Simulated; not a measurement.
**Run report: TaN, geometry relaxation (part 2 of 2)**

TaN (R-3m, 6 atoms in the cell); DFT PBE, scalar-relativistic, plane waves, PAW, no spin polarisation; cutoff 420 eV, 12×12×6 k-mesh, Gaussian smearing of 0.1 eV. The structure was built on a prototype by a generator; it need not be a known phase.

Geometry of the input (Å; fractional positions):
```
3.1182  0.0000  0.0000
-1.5591  2.7005  0.0000
0.0000  0.0000  7.6801
Ta 0.0000  0.0000  0.0000
N  0.6667  0.3333  0.1667
Ta 0.3333  0.6667  0.3333
N  0.0000  0.0000  0.5000
Ta 0.6667  0.3333  0.6667
N  0.3333  0.6667  0.8333
```

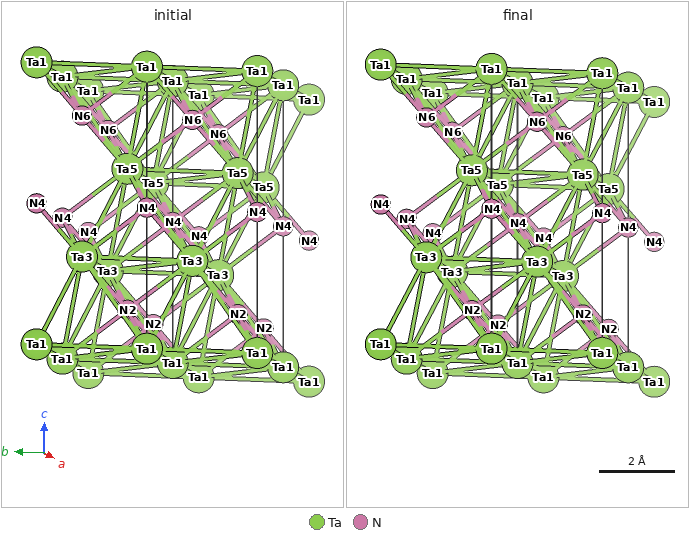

**Figure 1.** Before (left) and after (right) the relaxation, at one scale (ball-and-stick view of the cell of the calculation, repeated 2 × 2 × 1, seen at an oblique angle). No atom moves by more than 0.005 Å relative to the cell. The volume changes by −0.1 %, with a = b 3.118 → 3.130 Å (+0.4 %), c 7.680 → 7.619 Å (−0.8 %). Among the contacts that change: Ta1–Ta3 3.130 → 3.117 Å, Ta1–Ta1 3.118 → 3.130 Å. The space group, which depends on the tolerance, stays R-3m (No. 166). Over 3 geometry steps the energy falls by 2.0 meV per cell of the calculation. All forces vanish by symmetry, so only the cell relaxes. The pressure goes from −0.18 to 0.00 GPa. The energy change given includes the shifts at the re-selections in mid-walk, which come without any move. A last SCF at the same geometry on a re-selected plane-wave basis shifts the energy by +0.0 meV per cell of the calculation. (Atoms are counted from 1 in the order of the input.)

```
basis re-selected at this cell: Δ(F+E_penalty+E_count) = +3.685e-5 eV, ΔP = -0.001 GPa vs the last step (what re-selecting the basis moved, of the pressure what is left beyond the Pulay correction that the steps carried, after the strain that the cell walked since its last selection, with what the two solves' SCF thresholds leave and, on support functions, any second-order correction that the steps lacked; it is no measure of the basis error at this ecutwfc). This SCF's stress stands 4.51e-3 GPa from its target on what of the cell is left free (relax.cell.stress_tol is 5.00e-2 GPa) and its largest allowed force component is 5.83e-29 eV/Å (relax.f_tol is 5.00e-3 eV/Å): within both
SCF converged after 4 iterations
Free energy (F): -30953.757138 eV
Harris-Foulkes:  -30953.757138 eV  (|F-HF|=0.00e0)
Internal energy: -30953.743058 eV  (E = F + TS)
E sigma→0 (E₀):  -30953.750098 eV
Entropy (-TS):   -0.014081 eV (-2.347 meV/atom)
Fermi energy:    21.391388 eV
--- Per-component energies (eV) ---
  E_band       = -147.426082
  E_kinetic    = 1501.231790
  E_local      = -1776.224147  (includes V_loc(G=0)·N_el)
  E_nonlocal   = 179.459950
  E_hartree    = 596.571086
  E_xc         = -839.874594
  E_vxc        = -847.274571  (∫ρ·V_xc dr)
  E_paw        = -25572.673873  (= ΣΔE_a)
  E_vpaw       = -397.761628  (= ΣTr[D̂ρ^β])
  E_aug_tail   = 0.000468  (compensation charges beyond the density's cutoff)
  E_ewald      = -5042.233737
  E_smearing   = -0.014081  (= −TS)
  E_closure    = 0.000000  (closes the sum)
  Σ components = -30953.757138   (vs F -30953.757138, Δ=0.00e0)
--- Forces (eV/Å), atoms counted from 1 ---
  atom   1  Ta     0.00000000     0.00000000     0.00000000
  atom   2  N     -0.00000000     0.00000000     0.00000000
  atom   3  Ta     0.00000000    -0.00000000    -0.00000000
  atom   4  N     -0.00000000    -0.00000000     0.00000000
  atom   5  Ta     0.00000000    -0.00000000     0.00000000
  atom   6  N      0.00000000     0.00000000     0.00000000
  max |Σ_I F_I| component: 7.15e-29 eV/Å
--- Stress (GPa, compression-positive) ---
        0.004511      -0.000000      -0.000000
        0.000000       0.004511      -0.000000
       -0.000000      -0.000000       0.003475
  P = ⅓ Tr σ = 0.0042 GPa (0.042 kbar)
--- Band table (eV; the first three rows and the last of 100) ---
  k-point 0: bands = ["-48.0869", "-48.0462", "-48.0462", "-14.9620", "-14.9620", "-14.4045", "-14.4045", "-14.4045", "-14.4045", "-14.3430", "-14.3430", "-14.3325", "2.6629", "4.6948", "4.6948", "12.4994", "12.4994", "14.4563", "14.4563", "14.4563", "14.4563", "17.5995", "17.5995", "17.6356", "19.3071", "19.3071", "19.4035", "21.4480", "21.4480", "21.4801", "21.4801", "22.0170", "22.0170"]
  k-point 1: bands = ["-48.0853", "-48.0550", "-48.0389", "-15.0666", "-14.8310", "-14.4152", "-14.4152", "-14.3912", "-14.3912", "-14.3592", "-14.3455", "-14.3455", "2.7358", "4.1962", "5.1474", "11.7950", "13.3618", "14.1351", "14.1351", "14.8960", "14.8960", "17.2331", "17.3295", "17.3295", "19.4312", "19.4312", "19.5683", "20.8673", "21.3379", "21.3379", "21.7890", "21.7890", "22.1614"]
  k-point 2: bands = ["-48.0805", "-48.0645", "-48.0342", "-15.1339", "-14.6881", "-14.4356", "-14.4222", "-14.4222", "-14.3770", "-14.3770", "-14.3527", "-14.3527", "2.9482", "3.7103", "5.4770", "11.3181", "13.9399", "13.9399", "14.3292", "15.4419", "15.4419", "16.3633", "16.7363", "16.7363", "19.7293", "19.7293", "19.8343", "20.4272", "20.7009", "20.7009", "22.5654", "22.5654", "22.9289"]
  k-point 99: bands = ["-48.0212", "-48.0212", "-48.0212", "-14.9487", "-14.9487", "-14.9487", "-14.7219", "-14.7219", "-14.7219", "-14.5391", "-14.5391", "-14.5391", "4.7701", "4.7701", "4.7701", "13.0354", "13.0354", "13.0354", "14.5385", "14.5385", "14.5385", "14.7012", "14.7012", "14.7012", "21.3250", "21.3250", "21.3250", "21.5114", "21.5114", "21.5114", "24.4382", "24.4382", "24.4382"]
--- Relaxed structure (4 steps of the walk, 4 accepted, 2 SCFs on fresh bases) ---
  F+E_penalty+E_count = -30953.75713833 eV   max|allowed force component| = 5.826e-29 eV/Å   (the final SCF, on the basis selected at the relaxed cell)
  cell:  # Å, volume = 64.6340 Å³
    - [3.129872265677225, 2.9321175576169843e-7, -3.457778507350228e-33]
    - [-1.5649363867674417, 2.7105487460709567, 5.299283966425649e-33]
    - [-8.51645515171504e-33, 1.0154234988583316e-32, 7.618630300217073]
  atoms:
    - { symbol: Ta, position: [7.143386510616143e-36, 6.295981481328435e-36, -1.1246848522665536e-37] }
    - { symbol: N, position: [0.6666666666666665, 0.3333333333333333, 0.16666666666666669] }
    - { symbol: Ta, position: [0.3333333333333332, 0.6666666666666666, 0.3333333333333334] }
    - { symbol: N, position: [-2.2156148296617314e-36, -2.556956601190174e-36, 0.5000000000000002] }
    - { symbol: Ta, position: [0.6666666666666665, 0.3333333333333333, 0.6666666666666667] }
    - { symbol: N, position: [0.3333333333333332, 0.6666666666666666, 0.8333333333333336] }
```

Trajectory as extended XYZ (Å, eV, eV/Å), 6 frames, from step=1 to step=6
```
6
Lattice="3.1182 0.0000 0.0000 -1.5591 2.7005 0.0000 0.0000 0.0000 7.6801" Properties=species:S:1:pos:R:3:forces:R:3 step=1 energy=-30953.75519 pressure_GPa=-0.18
Ta    0.0000    0.0000    0.0000    0.0000   0.0000   0.0000
N     1.5591    0.9002    1.2800    0.0000   0.0000   0.0000
Ta    0.0000    1.8003    2.5600    0.0000   0.0000   0.0000
N     0.0000    0.0000    3.8401    0.0000   0.0000   0.0000
Ta    1.5591    0.9002    5.1201    0.0000   0.0000   0.0000
N     0.0000    1.8003    6.4001    0.0000   0.0000   0.0000
6
Lattice="3.1279 0.0000 0.0000 -1.5640 2.7089 0.0000 0.0000 0.0000 7.6265" Properties=species:S:1:pos:R:3:forces:R:3 step=2 energy=-30953.75722 pressure_GPa=0.07
Ta    0.0000    0.0000    0.0000    0.0000   0.0000   0.0000
N     1.5640    0.9030    1.2711    0.0000   0.0000   0.0000
Ta    0.0000    1.8059    2.5422    0.0000   0.0000   0.0000
N     0.0000    0.0000    3.8133    0.0000   0.0000   0.0000
Ta    1.5640    0.9030    5.0844    0.0000   0.0000   0.0000
N     0.0000    1.8059    6.3554    0.0000   0.0000   0.0000
6
Lattice="3.1294 0.0000 0.0000 -1.5647 2.7102 0.0000 0.0000 0.0000 7.6217" Properties=species:S:1:pos:R:3:forces:R:3 step=3 energy=-30953.75718 pressure_GPa=-0.03
Ta    0.0000    0.0000    0.0000    0.0000   0.0000   0.0000
N     1.5647    0.9034    1.2703    0.0000   0.0000   0.0000
Ta    0.0000    1.8068    2.5406    0.0000   0.0000   0.0000
N     0.0000    0.0000    3.8109    0.0000   0.0000   0.0000
Ta    1.5647    0.9034    5.0812    0.0000   0.0000   0.0000
N     0.0000    1.8068    6.3515    0.0000   0.0000   0.0000
6
Lattice="3.1294 0.0000 0.0000 -1.5647 2.7102 0.0000 0.0000 0.0000 7.6217" Properties=species:S:1:pos:R:3:forces:R:3 step=4 energy=-30953.75715 pressure_GPa=-0.03
Ta    0.0000    0.0000    0.0000    0.0000   0.0000   0.0000
N     1.5647    0.9034    1.2703    0.0000   0.0000   0.0000
Ta    0.0000    1.8068    2.5406    0.0000   0.0000   0.0000
N     0.0000    0.0000    3.8109    0.0000   0.0000   0.0000
Ta    1.5647    0.9034    5.0812    0.0000   0.0000   0.0000
N     0.0000    1.8068    6.3515    0.0000   0.0000   0.0000
6
Lattice="3.1299 0.0000 0.0000 -1.5649 2.7105 0.0000 0.0000 0.0000 7.6186" Properties=species:S:1:pos:R:3:forces:R:3 step=5 energy=-30953.75717 pressure_GPa=0.00
Ta    0.0000    0.0000    0.0000    0.0000   0.0000   0.0000
N     1.5649    0.9035    1.2698    0.0000   0.0000   0.0000
Ta    0.0000    1.8070    2.5395    0.0000   0.0000   0.0000
N     0.0000    0.0000    3.8093    0.0000   0.0000   0.0000
Ta    1.5649    0.9035    5.0791    0.0000   0.0000   0.0000
N     0.0000    1.8070    6.3489    0.0000   0.0000   0.0000
6
Lattice="3.1299 0.0000 0.0000 -1.5649 2.7105 0.0000 0.0000 0.0000 7.6186" Properties=species:S:1:pos:R:3:forces:R:3 step=6 energy=-30953.75714 pressure_GPa=0.00
Ta    0.0000    0.0000    0.0000    0.0000   0.0000   0.0000
N     1.5649    0.9035    1.2698    0.0000   0.0000   0.0000
Ta    0.0000    1.8070    2.5395    0.0000   0.0000   0.0000
N     0.0000    0.0000    3.8093    0.0000   0.0000   0.0000
Ta    1.5649    0.9035    5.0791    0.0000   0.0000   0.0000
N     0.0000    1.8070    6.3489    0.0000   0.0000   0.0000
```

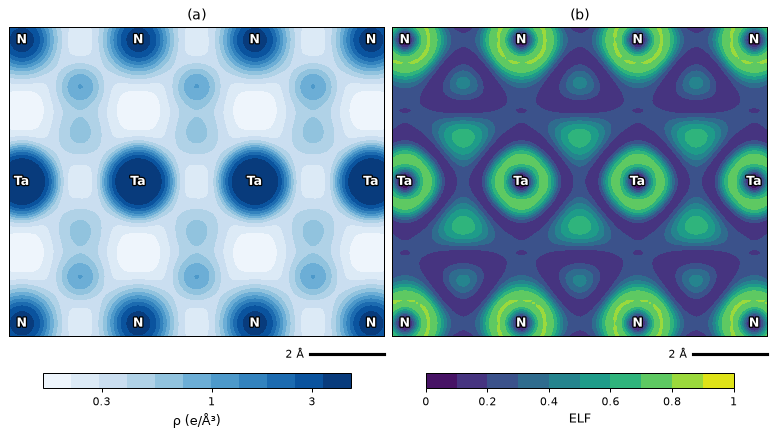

**Figure 2.** (a) valence charge density (pseudo); (b) ELF on the (100) plane of the conventional cell. The plane passes through N and Ta nuclei. Ta–Ta (3.13 Å): the density is about 0.23 e/Å³ at the midpoint; the ELF is about 0.20 at the midpoint (no shared electron pair). Away from the nuclei the density in this plane falls to 0.16 e/Å³ at its lowest. The strong features right at Ta lie inside the PAW spheres (semicore, d or f shells) and say nothing about bonding. The fields are those of the smooth PAW valence density.

Summary

```tsv
quantity	value
outcome	converged
space group (tolerance 0.01 Å)	R-3m (166)
electrons treated	54
free energy	−30953.7571 eV
Fermi energy	21.391 eV
gap on the k-point mesh	none (metallic)
pressure	0.00 GPa
final volume	64.63 Å³
largest force (length of the vector) at the end	under 0.001 eV/Å
final cell	a = 3.130 Å, b = 3.130 Å, c = 7.619 Å, α = 90.00°, β = 90.00°, γ = 120.00°
hardware	1 thread of Arm Neoverse V2, 24 GiB of memory available, shared host
wall time	54 s
peak memory	0.45 GiB
```

Notes

Spin–orbit coupling is left out, which matters for Ta.
